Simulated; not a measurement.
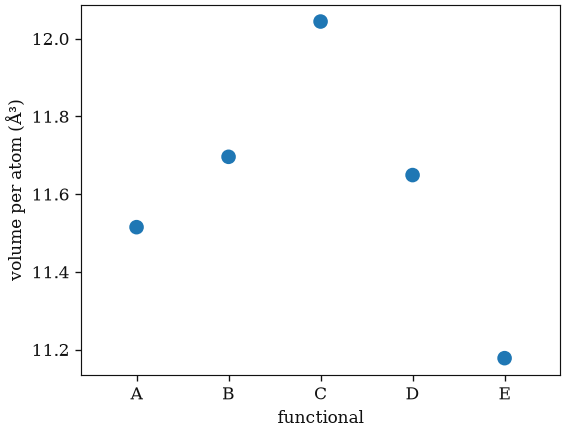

The plot gives the computed volume per atom by functional for CuRhO₂. The labels are replaced by letters. In alphabetical order the cases are: HSE06; LDA; PBE; PBEsol; r2SCAN.

Computed with an electronic-structure code: relaxed lattice of one prototype by several density functionals, zero stress, symmetry kept, spin-unpolarised plane waves.

prototype delafossite (3R); atoms in cell 4; periodic directions 3.

Which letter stands for which functional?

Answer. A: PBEsol (11.5 Å³); B: r2SCAN (11.7 Å³); C: PBE (12.0 Å³); D: HSE06 (11.6 Å³); E: LDA (11.2 Å³).

Run times: 5 timed runs behind this (inputs of 4 atoms) took 17 s to 4.2 min of wall time each (median 24 s), on 2 threads of Arm Neoverse V2. The hosts were shared, and the program was a development build.
